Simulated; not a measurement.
# SiC: a changed input and its effect

System: SiC (F-43m, 2 atoms in the cell).
Method of run 1: DFT, PBE, plane waves, PAW, no spin polarisation.

The structure was built on a prototype by a generator. The geometry comes from this level: r2SCAN (a point of a series of strains). Text and figures count atoms from 1; the logs count them from 0 in places.

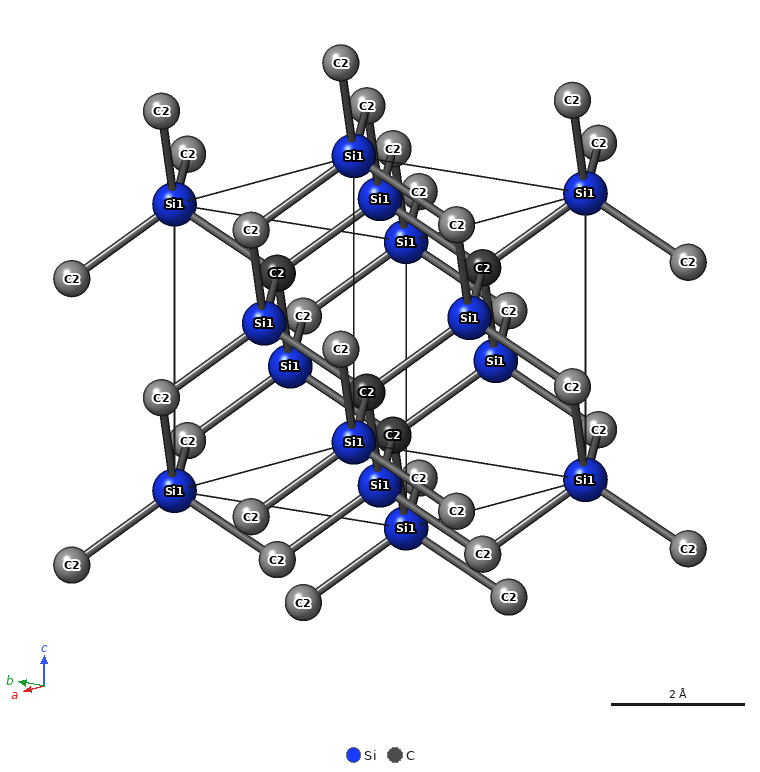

Fig. 1: The structure as given in the input (ball-and-stick view of the cell 4 times as large as that of the calculation, set on its symmetry axes, seen at an oblique angle; neighbours outside the cell are drawn fainter; atoms are numbered from 1 in the order of the input). Near neighbours in the crystal (not all of them lie inside the picture): Si has 4 C at 1.92 Å; C has 4 Si at 1.92 Å.

## The input, run 1
```yaml
crystal:
  lattice:
    - [0.0, 2.2170394847, 2.2170394847]
    - [2.2170394847, 0.0, 2.2170394847]
    - [2.2170394847, 2.2170394847, 0.0]
  atoms:
    - { symbol: Si, position: [0.0, 0.0, 0.0] }
    - { symbol: C, position: [0.25, 0.25, 0.25] }
kpoints:
  mp_grid: { grid: [10, 10, 10] }
  band_path:
    path:
      - [0.0, 0.0, 0.0]
      - [-0.5, -0.5, 0.0]
      - [-0.375, -0.375, 0.25]
      - [-0.375, 0.0, 0.375]
      - [0.0, 0.0, 0.5]
      - [-0.5, -0.25, 0.25]
    npoints: 1
hamiltonian:
  xc: pbe
scf:
  occupations: { method: fermi_dirac, width: 0.02 }
  n_extra_bands: 4
output:
  forces: true
  stress: true
  eigenvalues: true
```

Hardware: 4 threads of an Arm (aarch64) CPU, shared host.

## Output, shortened to warnings, some set-up lines, iterations and results (run 1)
```
Basis set: ecut = 420 eV, 411 PW (Γ), exchange–correlation on 48×48×48 points (8 copies of the dense FFT grid, shifted against one another)
Symmetry: 24 space group operations
k-points: 47 of 1000 (time reversal used)
Initial density: superposition of atomic densities (neutral atoms: chi_scale 0, normalization atom), corrected by the library's trained network
[...]
SCF iter   1: F=—  HF=-887.141700 eV  |F-HF|=—  |Δ(HF+E_count)|=         —  Δρ=2.76e-3  dr2=1.90e-3  ethr=1.77e-3  ⟨swp⟩=6.1  Hψ=3161  notcnv=0
SCF iter   2: F=—  HF=-887.141471 eV  |F-HF|=—  |Δ(HF+E_count)|=   2.29e-4  Δρ=1.05e-3  dr2=1.85e-4  ethr=2.38e-5  ⟨swp⟩=2.7  Hψ=1075  notcnv=0
SCF iter   3: F=—  HF=-887.141452 eV  |F-HF|=—  |Δ(HF+E_count)|=   1.88e-5  Δρ=3.84e-4  dr2=9.78e-6  ethr=2.32e-6  ⟨swp⟩=2.6  Hψ=544  notcnv=0
SCF iter   4: F=—  HF=-887.141477 eV  |F-HF|=—  |Δ(HF+E_count)|=   2.53e-5  Δρ=4.69e-5  dr2=4.73e-7  ethr=1.22e-7  ⟨swp⟩=2.2  Hψ=543  notcnv=0
SCF iter   5: F=-887.141477 eV  HF=-887.141477 eV  |F-HF|=2.42e-9  |Δ(HF+E_count)|=   1.62e-7  Δρ=3.24e-6  dr2=1.07e-9  ethr=5.91e-9  ⟨swp⟩=2.2  Hψ=535  notcnv=0
SCF iter   6: F=-887.141477 eV  HF=-887.141477 eV  |F-HF|=2.58e-11  |Δ(HF+E_count)|=   2.77e-9  Δρ=4.83e-7  dr2=3.93e-11  ethr=1.34e-11  ⟨swp⟩=1.6  Hψ=1130  notcnv=0
SCF 1 converged in 6 iterations: F = -887.141477 eV  dr2 = 3.93e-11
NSCF: frozen V_eff on 6 k-points
SCF converged after 6 iterations
Free energy (F): -887.141477 eV
Harris-Foulkes:  -887.141477 eV  (|F-HF|=2.58e-11)
Internal energy: -887.141477 eV  (E = F + TS)
E sigma→0 (E₀):  -887.141477 eV
Fermi energy:    9.541404 eV
--- Per-component energies (eV) ---
  E_band       = 24.628182
  E_kinetic    = 132.970294
  E_local      = -107.582173  (includes V_loc(G=0)·N_el)
  E_nonlocal   = 51.234640
  E_hartree    = 32.573891
  E_xc         = -104.589366
  E_vxc        = -108.178455  (∫ρ·V_xc dr)
  E_paw        = -611.851254  (= ΣΔE_a)
  E_vpaw       = -8.963872  (= ΣTr[D̂ρ^β])
  E_aug_tail   = 0.000011  (compensation charges beyond the density's cutoff)
  E_ewald      = -279.897521
  E_smearing   = -0.000000  (= −TS)
  E_closure    = 0.000000  (closes the sum)
  Σ components = -887.141477   (vs F -887.141477, Δ=0.00e0)
--- Forces (eV/Å), atoms counted from 1 ---
  atom   1  Si     0.00000000    -0.00000000     0.00000000
  atom   2  C     -0.00000000     0.00000000     0.00000000
  max |Σ_I F_I| component: 1.11e-16 eV/Å
--- Stress (GPa, compression-positive) ---
       -7.313623      -0.000000      -0.000000
       -0.000000      -7.313623       0.000000
       -0.000000       0.000000      -7.313623
  P = ⅓ Tr σ = -7.3136 GPa (-73.136 kbar)
```

The input of run 2 differs as follows (lines with − go, lines with + come):
```diff
-  xc: pbe
+  xc: r2scan
-  occupations: { method: fermi_dirac, width: 0.02 }
+  occupations: { method: fixed }
```

Predict how the results change.

The total energies belong to different methods, so their difference says nothing on which is more stable or more accurate. The gap on the mesh goes from 1.40 to 1.75 eV. The pressure goes from −7.31 to −10.87 GPa. The functional changes from PBE to r2SCAN. The number of SCF iterations is the same. The default cutoff goes from 420 to 500 eV with the change. The plane waves at Γ go from 411 to 537.

## Output, shortened to warnings, some set-up lines, iterations and results (run 2)
```
Basis set: ecut = 500 eV, 537 PW (Γ), exchange–correlation on 96×96×96 points (64 copies of the dense FFT grid, shifted against one another)
Symmetry: 24 space group operations
k-points: 47 of 1000 (time reversal used)
Initial density: superposition of atomic densities (neutral atoms: chi_scale 0, normalization atom), corrected by the library's trained network
[...]
SCF iter   1: F=—  HF=-891.255030 eV  |F-HF|=—  |Δ(HF+E_count)|=         —  Δρ=5.74e-3  dr2=4.31e-3  dr2_τ=1.65e-1  ethr=1.77e-3  ⟨swp⟩=5.0  Hψ=2674  notcnv=0  defer=83
SCF iter   2: F=—  HF=-891.294065 eV  |F-HF|=—  |Δ(HF+E_count)|=   3.90e-2  Δρ=3.80e-3  dr2=1.74e-3  dr2_τ=3.16e-5  ethr=5.38e-5  ⟨swp⟩=2.0  Hψ=1044  notcnv=0  defer=86
SCF iter   3: F=—  HF=-891.294033 eV  |F-HF|=—  |Δ(HF+E_count)|=   3.25e-5  Δρ=1.58e-3  dr2=5.91e-4  dr2_τ=1.22e-5  ethr=2.18e-5  ⟨swp⟩=2.0  Hψ=652  notcnv=0  defer=87
SCF iter   4: F=—  HF=-891.293979 eV  |F-HF|=—  |Δ(HF+E_count)|=   5.44e-5  Δρ=4.00e-4  dr2=1.65e-5  dr2_τ=3.33e-6  ethr=7.39e-6  ⟨swp⟩=2.5  Hψ=640  notcnv=0  defer=87
SCF iter   5: F=—  HF=-891.293982 eV  |F-HF|=—  |Δ(HF+E_count)|=   3.81e-6  Δρ=1.12e-4  dr2=1.91e-6  dr2_τ=4.19e-8  ethr=2.06e-7  ⟨swp⟩=1.8  Hψ=473  notcnv=0
SCF iter   6: F=-891.293983 eV  HF=-891.293983 eV  |F-HF|=2.39e-9  |Δ(HF+E_count)|=   3.30e-7  Δρ=2.27e-5  dr2=8.50e-8  dr2_τ=9.06e-10  ethr=1.25e-9  ⟨swp⟩=4.9  Hψ=2230  …
SCF 1 converged in 6 iterations: F = -891.293983 eV  dr2 = 8.50e-8
NSCF: frozen V_eff on 6 k-points
SCF converged after 6 iterations
Free energy (F): -891.293983 eV
Harris-Foulkes:  -891.293983 eV  (|F-HF|=2.39e-9)
Internal energy: -891.293983 eV  (E = F + TS)
E sigma→0 (E₀):  -891.293983 eV
Fermi energy:    8.723102 eV
--- Per-component energies (eV) ---
  E_band       = 21.432211
  E_kinetic    = 133.142647
  E_local      = -106.673027  (includes V_loc(G=0)·N_el)
  E_nonlocal   = 49.714508
  E_hartree    = 32.940371
  E_xc         = -100.371036
  E_vxc        = -117.283948  (∫ρ·V_xc dr)
  E_paw        = -620.048726  (= ΣΔE_a)
  E_vpaw       = -8.873694  (= ΣTr[D̂ρ^β])
  E_aug_tail   = 0.000008  (compensation charges beyond the density's cutoff)
  E_vtau       = 5.523291  (kinetic-family band-sum trace: ∫τ·v_τ [+ j·A + Jᵃ·Aᵃ] dr)
  E_ewald      = -279.897521
  E_core_change = -0.101207  (= ΣΔE_core)
  E_smearing   = -0.000000  (= −TS)
  E_closure    = 0.000000  (closes the sum)
  Σ components = -891.293983   (vs F -891.293983, Δ=0.00e0)
--- Forces (eV/Å), atoms counted from 1 ---
  atom   1  Si     0.00000000     0.00000000     0.00000000
  atom   2  C     -0.00000000     0.00000000    -0.00000000
  max |Σ_I F_I| component: 7.40e-17 eV/Å
--- Stress (GPa, compression-positive) ---
      -10.873542       0.000000      -0.000000
       -0.000000     -10.873542       0.000000
       -0.000000       0.000000     -10.873542
  P = ⅓ Tr σ = -10.8735 GPa (-108.735 kbar)
```

## The two runs side by side

| quantity | run 1 | run 2 |
| --- | --- | --- |
| outcome | converged | converged |
| free energy per atom (eV) | −443.5707 | −445.6470 |
| gap on the mesh (eV) | 1.40 | 1.75 |
| pressure (GPa) | −7.31 | −10.87 |
| largest force (eV/Å) | 0.000 | 0.000 |
| SCF iterations | 6 | 6 |
| irreducible k-points | 47 | 47 |
| plane waves at Γ | 411 | 537 |
| wall time (shared host) | 0.59 s | 1.2 s |

For run 1: The cell is under a tension of 7.3 GPa at this level, so it is not at its volume of zero pressure. For run 2: The cell is under a tension of 10.9 GPa at this level, so it is not at its volume of zero pressure.
